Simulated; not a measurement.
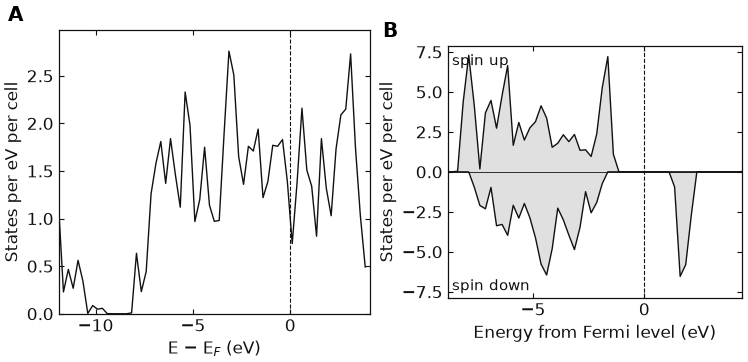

Two computed total densities of states (energies from the Fermi level, put mid-gap where there is a gap).

> Match each plot to its system.
1. NiCl₂, space group R-3m (No. 166), 6 atoms in the cell, a structure borrowed from another compound; PBE+U, the program
2. Se, space group P1 (No. 1), 3 atoms in the cell, a structure borrowed from another compound; LDA+SOC, the program

A is 2 (Se: metal, 3 atoms in the cell); B is 1 (NiCl₂: gap 2.7 eV, 6 atoms in the cell).

Of two timed runs behind this (inputs of 3 to 6 atoms), the shorter took 42 s of wall time and the longer 97 s, on 1 to 2 threads (processor not recorded). The program was a development build.
